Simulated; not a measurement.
**Geometry relaxation of Ti**

Ti (Pm-3m, 1 atom in the cell), computed with DFT, PBEsol, PAW with the program's default frozen-core files, scalar-relativistic, no spin polarisation.

The structure was built on a prototype by a generator; it need not be a known phase. Its volume is 1.07 times that of the source entry. It belongs to a series of runs on one base structure; here: sc relaxed under pressure, PAW files. Figures and captions count atoms from 1; the log counts them from 0 in places.

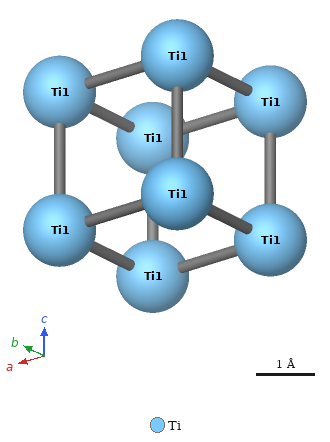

The input geometry (ball-and-stick view of the cell of the calculation, seen at an oblique angle; atoms are numbered from 1 in the order of the input). An atom can appear more than once, as a periodic image.

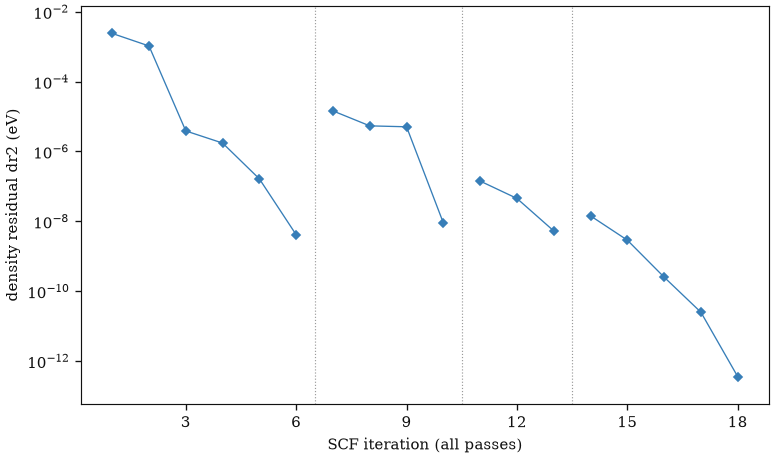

Convergence of the self-consistent field: density residual dr2 against the SCF iteration. The dotted lines part the SCF passes of the relaxation: geometry steps, rejected trials and re-solves on a re-selected basis. The passes take 6, 4, 3 and 5 iterations.

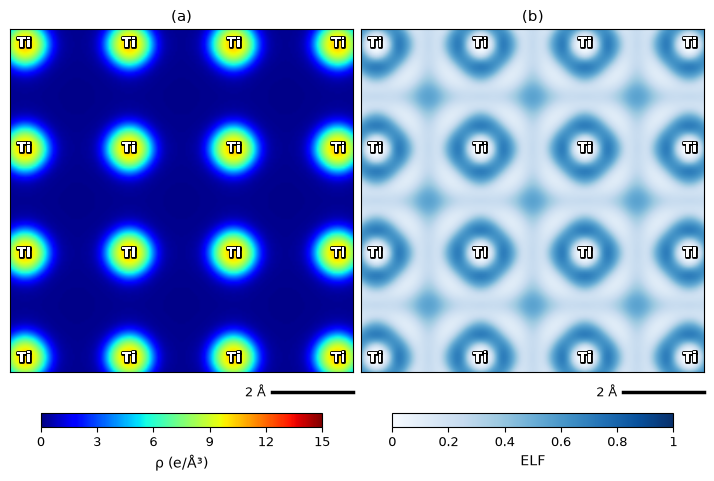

(a) valence electron density; (b) ELF on the (010) plane of the conventional cell. The section cuts through Ti sites. Ti–Ti (2.59 Å): the density is about 0.28 e/Å³ at the midpoint; the ELF is about 0.25 at the midpoint; no shared electron pair. Away from the nuclei the density in this plane falls to 0.16 e/Å³ at its lowest. The strong features right at Ti lie inside the PAW spheres (semicore, d or f shells) and say nothing about bonding. The fields are those of the smooth PAW valence density.

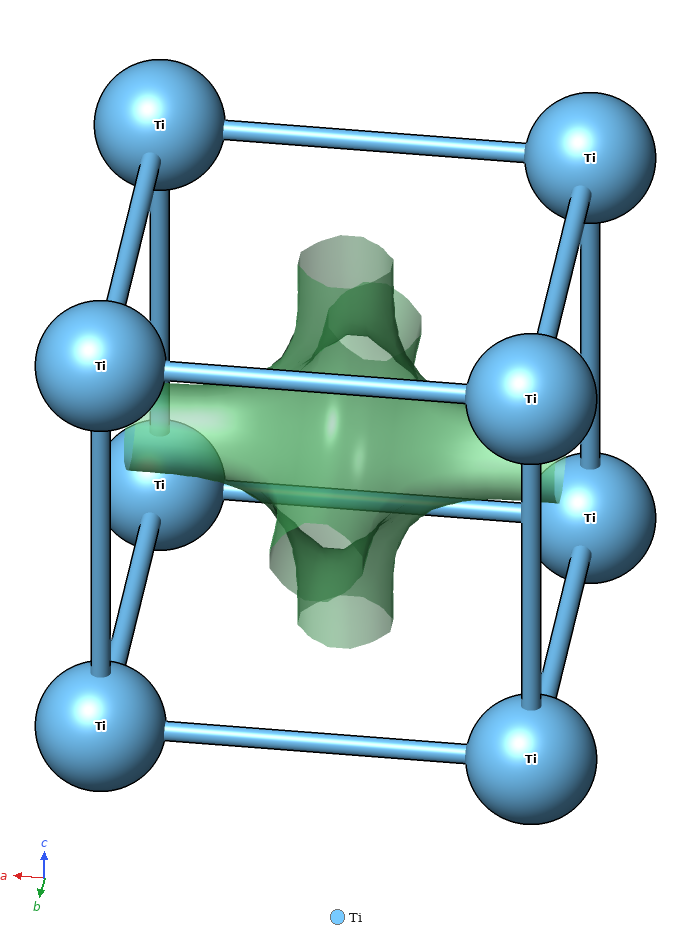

Isosurface of the ELF at 0.45 (green), seen at an oblique angle. Core shells and regions of very low density are left out. Sticks mark near contacts. The outline is the cell set on symmetry axes. Along the contacts the grid gives the following. Ti–Ti (2.59 Å): the ELF is about 0.25 at the midpoint; no shared electron pair.

The input and output of the run follow.

Input
```yaml
crystal:
  lattice:
    - [2.6176525152, 0.0, 0.0]
    - [0.0, 2.6176525152, 0.0]
    - [0.0, 0.0, 2.6176525152]
  atoms:
    - { symbol: Ti, position: [0.0, 0.0, 0.0] }
kpoints:
  mp_grid: { grid: [15, 15, 15] }
scf:
  occupations: { method: fermi_dirac, width: 0.08 }
hamiltonian:
  xc: pbesol
  pseudopotentials: { kind: paw }
output:
  forces: true
  stress: true
  eigenvalues: true
  write_density: true
  write_potential: true
  elf: true
  volumetric_format: npy
relax:
  f_tol: 0.005
  max_steps: 40
  cell: { p_target: 0.59, stress_tol: 0.03 }
```

Command:
```bash
dft run input.yaml --threads 1 --pin off --max-ram 3584MiB --backend cpu --events-out ev --progress --plain --runs-dir out
```

Log
```
Engine: dft, aarch64-unknown-linux-gnu
Pseudopotentials: kind: paw
Pseudopotential: Ti, paw, valence charge 12, recommended cutoff 420 eV (normal), Ti.paw
Functional definition: PBEsol
  exchange = pbesol_x
  correlation = pbesol_c
Crystal: 1 atoms, lattice volume = 17.936 Å³
Basis set: ecut = 420 eV, 365 PW (Γ), exchange–correlation on 36×36×36 points (8 copies of the dense FFT grid, shifted against one another)
Bands: 10, of which v1, the nominal top of the filled ones, is band 6 counted from 1 (5 counted from 0)
Symmetry: 48 space group operations
Space group: Pm-3m (ITA 221), of the structure as read, at distance tolerance 2.6e-5 Å
k-points: 120 of 3375
Non-local potential: Ti, projectors of the file, l = 0: 3, l = 1: 2, l = 2: 3, l = 3: 1
PAW form: soft (Blöchl's): semilocal exchange-correlation on the pseudo side does not see the compensation charge
PAW frozen core: Ti, regenerated for the run's functional, and the local potential with it (the file was generated under x = pbe(κ = 0.804, μ = 0.2195149727645171), c = pbe(β = 0.06672455060314922))
PAW one-centre angular grid: Ti, 590 points (default); XC on 64 Gauss nodes
Initial density: superposition of atomic densities (neutral atoms: chi_scale 0, normalization atom), corrected by the library's trained network
Initial wavefunctions: pseudopotential atomic-orbital guess
Functional: x = pbesol(κ = 0.804, μ = 0.12345679012345678), c = pbesol(β = 0.046)
SCF iter   1: F=—  HF=-2473.074626 eV  |F-HF|=—  |Δ(HF+E_count)|=         —  Δρ=4.12e-3  dr2=2.40e-3  ethr=1.77e-3  ⟨swp⟩=4.7  Hψ=6665  notcnv=0
preconditioner: auto → none  [metal: Δε(μ)=0.013 eV  Ē_g=4.100 eV  σ=0.080 eV  W_gap=0.04  n_scr=6 (ndim 8)  ℏωp=17.5 eV  f_vac=0.000  D(μ)=2.31/eV (n_scr^D=32)  sad-step TF]
SCF iter   2: F=—  HF=-2473.074089 eV  |F-HF|=—  |Δ(HF+E_count)|=   5.37e-4  Δρ=2.58e-3  dr2=1.05e-3  ethr=2.00e-5  ⟨swp⟩=1.0  Hψ=2160  notcnv=0
SCF iter   3: F=—  HF=-2473.073830 eV  |F-HF|=—  |Δ(HF+E_count)|=   2.59e-4  Δρ=2.39e-4  dr2=3.87e-6  ethr=8.78e-6  ⟨swp⟩=1.9  Hψ=1345  notcnv=0
SCF iter   4: F=—  HF=-2473.073814 eV  |F-HF|=—  |Δ(HF+E_count)|=   1.64e-5  Δρ=1.01e-4  dr2=1.74e-6  ethr=3.22e-8  ⟨swp⟩=2.2  Hψ=1939  notcnv=0
SCF iter   5: F=—  HF=-2473.073813 eV  |F-HF|=—  |Δ(HF+E_count)|=   5.98e-7  Δρ=3.08e-5  dr2=1.64e-7  ethr=1.45e-8  ⟨swp⟩=2.1  Hψ=1881  notcnv=0
SCF iter   6: F=-2473.073813 eV  HF=-2473.073813 eV  |F-HF|=2.94e-9  |Δ(HF+E_count)|=   4.93e-8  Δρ=5.06e-6  dr2=4.12e-9  ethr=8.33e-10  ⟨swp⟩=7.9  Hψ=7139  notcnv=0
SCF 1 converged in 6 iterations: F = -2473.073813 eV  dr2 = 4.12e-9
  greatest PAW one-centre occupation: 0.999 electrons in one spin orbital (limit 2), on the Ti atom at site 0 (counted from 0), in its partial waves of l = 0
relax step   1: F+E_penalty+E_count = -2473.07381344 eV  Δ(F+E_penalty+E_count) = +0.000e0 eV  max|allowed force component| = 0.000e0 eV/Å  Δτ_max = 0.0000 Å  P = -2.018 GPa  Ω = 17.936 Å³  (6 SCF iters, dr2 threshold 1.00e-7 eV, accepted)
Crystal: 1 atoms, lattice volume = 17.415 Å³
Basis set: ecut = 420 eV, 341 PW (Γ), exchange–correlation on 36×36×36 points (8 copies of the dense FFT grid, shifted against one another)
Initial density: handed on by an earlier stage of this run
Initial wavefunctions: those handed on with the density
iter 1 solved again at ethr=1.17e-7 eV; its pass at ethr=3.10e-3 eV (dr2=1.40e-5 eV) is discarded
SCF iter   1: F=—  HF=-2473.076610 eV  |F-HF|=—  |Δ(HF+E_count)|=         —  Δρ=5.82e-4  dr2=1.45e-5  ethr=1.17e-7  ⟨swp⟩=2.3  Hψ=8779  notcnv=0
preconditioner: auto → none  [metal: Δε(μ)=0.049 eV  Ē_g=4.232 eV  σ=0.080 eV  W_gap=0.15  n_scr=6 (ndim 8)  ℏωp=17.8 eV  f_vac=0.000  D(μ)=2.25/eV (n_scr^D=26)]
SCF iter   2: F=—  HF=-2473.076633 eV  |F-HF|=—  |Δ(HF+E_count)|=   2.29e-5  Δρ=3.05e-4  dr2=5.41e-6  ethr=1.17e-7  ⟨swp⟩=2.0  Hψ=1448  notcnv=0
SCF iter   3: F=—  HF=-2473.076655 eV  |F-HF|=—  |Δ(HF+E_count)|=   2.12e-5  Δρ=1.74e-4  dr2=5.09e-6  ethr=4.51e-8  ⟨swp⟩=2.0  Hψ=1842  notcnv=0
SCF iter   4: F=-2473.076653 eV  HF=-2473.076653 eV  |F-HF|=4.87e-9  |Δ(HF+E_count)|=   1.87e-6  Δρ=1.00e-5  dr2=8.98e-9  ethr=8.33e-10  ⟨swp⟩=5.7  Hψ=7017  notcnv=0
SCF 2 converged in 4 iterations: F = -2473.076653 eV  dr2 = 8.98e-9
relax step   2: F+E_penalty+E_count = -2473.07665272 eV  Δ(F+E_penalty+E_count) = -2.839e-3 eV  max|allowed force component| = 0.000e0 eV/Å  Δτ_max = 0.0000 Å  P = +0.348 GPa  Ω = 17.415 Å³  energy of the carried Pulay correction = +3.831e-5 eV  (4 SCF iters, dr2 threshold 1.00e-7 eV, accepted)
Crystal: 1 atoms, lattice volume = 17.363 Å³
iter 1 solved again at ethr=2.03e-9 eV; its pass at ethr=3.10e-3 eV (dr2=2.44e-7 eV) is discarded
SCF iter   1: F=—  HF=-2473.076534 eV  |F-HF|=—  |Δ(HF+E_count)|=         —  Δρ=5.46e-5  dr2=1.42e-7  ethr=2.03e-9  ⟨swp⟩=2.0  Hψ=8007  notcnv=0
preconditioner: auto → none  [metal: Δε(μ)=0.050 eV  Ē_g=4.244 eV  σ=0.080 eV  W_gap=0.16  n_scr=6 (ndim 8)  ℏωp=17.8 eV  f_vac=0.000  D(μ)=2.24/eV (n_scr^D=26)]
SCF iter   2: F=—  HF=-2473.076504 eV  |F-HF|=—  |Δ(HF+E_count)|=   3.02e-5  Δρ=2.87e-5  dr2=4.52e-8  ethr=8.33e-10  ⟨swp⟩=5.0  Hψ=5781  notcnv=0
SCF iter   3: F=-2473.076504 eV  HF=-2473.076504 eV  |F-HF|=4.95e-9  |Δ(HF+E_count)|=   1.99e-7  Δρ=5.62e-6  dr2=5.31e-9  ethr=3.77e-10  ⟨swp⟩=7.3  Hψ=6906  notcnv=0
SCF 3 converged in 3 iterations: F = -2473.076504 eV  dr2 = 5.31e-9
relax step   3: F+E_penalty+E_count = -2473.07650379 eV  Δ(F+E_penalty+E_count) = +1.489e-4 eV  max|allowed force component| = 0.000e0 eV/Å  Δτ_max = 0.0000 Å  P = +0.600 GPa  Ω = 17.363 Å³  energy of the carried Pulay correction = +4.217e-5 eV  (3 SCF iters, dr2 threshold 1.00e-7 eV, accepted)
Initial wavefunctions: pseudopotential atomic-orbital guess (no wavefunctions were taken with the density)
iter 1 solved again at ethr=1.17e-9 eV; its pass at ethr=3.10e-3 eV (dr2=1.41e-7 eV) is discarded
SCF iter   1: F=—  HF=-2473.076487 eV  |F-HF|=—  |Δ(HF+E_count)|=         —  Δρ=2.31e-5  dr2=1.43e-8  ethr=1.17e-9  ⟨swp⟩=3.0  Hψ=10081  notcnv=0
SCF iter   2: F=—  HF=-2473.076456 eV  |F-HF|=—  |Δ(HF+E_count)|=   3.08e-5  Δρ=1.15e-5  dr2=2.89e-9  ethr=1.19e-10  ⟨swp⟩=1.7  Hψ=1431  notcnv=0
SCF iter   3: F=—  HF=-2473.076456 eV  |F-HF|=—  |Δ(HF+E_count)|=   2.03e-9  Δρ=1.65e-6  dr2=2.52e-10  ethr=2.41e-11  ⟨swp⟩=2.3  Hψ=1949  notcnv=0
SCF iter   4: F=—  HF=-2473.076456 eV  |F-HF|=—  |Δ(HF+E_count)|=  5.41e-11  Δρ=5.15e-7  dr2=2.49e-11  ethr=2.10e-12  ⟨swp⟩=2.3  Hψ=1898  notcnv=0
SCF iter   5: F=-2473.076456 eV  HF=-2473.076456 eV  |F-HF|=9.09e-13  |Δ(HF+E_count)|=  1.36e-12  Δρ=1.16e-7  dr2=3.57e-13  ethr=1.00e-12  ⟨swp⟩=4.9  Hψ=4218  notcnv=0
SCF 4 converged in 5 iterations: F = -2473.076456 eV  dr2 = 3.57e-13
relax step   4: F+E_penalty+E_count = -2473.07645580 eV  Δ(F+E_penalty+E_count) = +4.799e-5 eV  max|allowed force component| = 0.000e0 eV/Å  Δτ_max = 0.0000 Å  P = +0.605 GPa  Ω = 17.363 Å³  stress off target by 1.49e-2 GPa  SCF on the basis re-selected at this cell (its energy is not comparable with the rows above)  (5 SCF iters)
basis re-selected at this cell: Δ(F+E_penalty+E_count) = +4.799e-5 eV, ΔP = +0.005 GPa vs the last step (what re-selecting the basis moved, of the pressure what is left beyond the Pulay correction that the steps carried, after the strain that the cell walked since its last selection, with what the two solves' SCF thresholds leave and, on support functions, any second-order correction that the steps lacked; it is no measure of the basis error at this ecutwfc). This SCF's stress stands 1.49e-2 GPa from its target on what of the cell is left free (relax.cell.stress_tol is 3.00e-2 GPa) and its largest allowed force component is 0.00e0 eV/Å (relax.f_tol is 5.00e-3 eV/Å): within both
SCF converged after 5 iterations
Free energy (F): -2473.076456 eV
Harris-Foulkes:  -2473.076456 eV  (|F-HF|=9.09e-13)
Internal energy: -2473.030757 eV  (E = F + TS)
E sigma→0 (E₀):  -2473.053606 eV
Entropy (-TS):   -0.045699 eV (-45.699 meV/atom)
Fermi energy:    13.042529 eV
--- Per-component energies (eV) ---
  E_band       = -155.959532
  E_kinetic    = 275.035362
  E_local      = -858.176573  (includes V_loc(G=0)·N_el)
  E_nonlocal   = 11.706325
  E_hartree    = 354.980744
  E_xc         = -96.741893
  E_vxc        = -121.586661  (∫ρ·V_xc dr)
  E_paw        = -1023.965141  (= ΣΔE_a)
  E_vpaw       = -172.899595  (= ΣTr[D̂ρ^β])
  E_aug_tail   = 0.000123  (compensation charges beyond the density's cutoff)
  E_ewald      = -1136.009088
  E_core_change = 0.139384  (= ΣΔE_core)
  E_smearing   = -0.045699  (= −TS)
  E_closure    = 0.000000  (closes the sum)
  Σ components = -2473.076456   (vs F -2473.076456, Δ=0.00e0)
--- Forces (eV/Å), atoms counted from 1 ---
  atom   1  Ti     0.00000000     0.00000000    -0.00000000
  max |Σ_I F_I| component: 1.23e-32 eV/Å
--- Stress (GPa, compression-positive) ---
        0.604888       0.000000      -0.000000
        0.000000       0.604888      -0.000000
       -0.000000      -0.000000       0.604888
  P = ⅓ Tr σ = 0.6049 GPa (6.049 kbar)
--- Band table (eV; the first three rows and the last of 120) ---
  k-point 0: bands = ["-43.1844", "-18.9938", "-18.9938", "-18.9938", "7.2498", "11.6503", "11.6503", "17.2381", "17.2381", "17.2381"]
  k-point 1: bands = ["-43.1777", "-19.0410", "-18.9897", "-18.9897", "7.3710", "11.6808", "11.7423", "17.1306", "17.1306", "17.2460"]
  k-point 2: bands = ["-43.1586", "-19.1733", "-18.9784", "-18.9784", "7.7219", "11.7683", "12.0036", "16.8396", "16.8396", "17.2685"]
  k-point 119: bands = ["-42.7376", "-19.7235", "-19.7217", "-19.7217", "11.7049", "11.7851", "11.7851", "18.4478", "18.4478", "22.2927"]
--- Relaxed structure (3 steps of the walk, 3 accepted, 1 SCFs on fresh bases) ---
  F+E_penalty+E_count = -2473.07645580 eV   max|allowed force component| = 0.000e0 eV/Å   (the final SCF, on the basis selected at the relaxed cell)
  cell:  # Å, volume = 17.3629 Å³
    - [2.589449005548178, 3.3703774026776623e-34, -1.9259299443872356e-34]
    - [3.3703774026776623e-34, 2.589449005548178, -6.419766481290786e-35]
    - [-1.2839532962581572e-34, -6.419766481290786e-35, 2.589449005548178]
  atoms:
    - { symbol: Ti, position: [0.0, 0.0, 0.0] }
```

File rho_z.tsv
```
# z_ang	rho[e/angstrom^3]
# format = dft-planar-average/11
# lattice	2.589449006	0.000000000	-0.000000000
# lattice	0.000000000	2.589449006	-0.000000000
# lattice	-0.000000000	-0.000000000	2.589449006
# sites	1
# site	22	0.000000000	0.000000000	0.000000000
0.000000	1.695445e0
0.143858	1.587560e0
0.287717	1.294461e0
0.431575	9.105963e-1
0.575433	5.640282e-1
0.719291	3.383467e-1
0.863150	2.309779e-1
1.007008	1.891985e-1
1.150866	1.728911e-1
1.294725	1.687582e-1
1.438583	1.728911e-1
1.582441	1.891985e-1
1.726299	2.309779e-1
1.870158	3.383467e-1
2.014016	5.640282e-1
2.157874	9.105963e-1
2.301732	1.294461e0
2.445591	1.587560e0
```

Trajectory as extended XYZ (Å, eV, eV/Å), 4 frames, from step=1 to step=4
```
1
Lattice="2.6177 0.0000 0.0000 0.0000 2.6177 0.0000 0.0000 0.0000 2.6177" Properties=species:S:1:pos:R:3:forces:R:3 step=1 energy=-2473.07381 pressure_GPa=-2.02
Ti    0.0000    0.0000    0.0000    0.0000   0.0000   0.0000
1
Lattice="2.5920 0.0000 0.0000 0.0000 2.5920 0.0000 0.0000 0.0000 2.5920" Properties=species:S:1:pos:R:3:forces:R:3 step=2 energy=-2473.07665 pressure_GPa=0.35
Ti    0.0000    0.0000    0.0000    0.0000   0.0000   0.0000
1
Lattice="2.5894 0.0000 0.0000 0.0000 2.5894 0.0000 0.0000 0.0000 2.5894" Properties=species:S:1:pos:R:3:forces:R:3 step=3 energy=-2473.07650 pressure_GPa=0.60
Ti    0.0000    0.0000    0.0000    0.0000   0.0000   0.0000
1
Lattice="2.5894 0.0000 0.0000 0.0000 2.5894 0.0000 0.0000 0.0000 2.5894" Properties=species:S:1:pos:R:3:forces:R:3 step=4 energy=-2473.07646 pressure_GPa=0.60
Ti    0.0000    0.0000    0.0000    0.0000   0.0000   0.0000
```

Summary

- outcome: converged
- space group (tolerance 0.01 Å): Pm-3m (221)
- electrons treated: 12
- free energy: −2473.0765 eV
- Fermi energy: 13.043 eV
- pressure: 0.60 GPa
- final volume: 17.36 Å³
- largest force (length of the vector) at the end: under 0.001 eV/Å
- final cell: a = 2.589 Å, b = 2.589 Å, c = 2.589 Å, α = 90.00°, β = 90.00°, γ = 90.00°
- hardware: 1 thread of Arm Neoverse V2, 112 GiB of memory available, shared host
- wall time: 6.4 s
- peak memory: 0.29 GiB
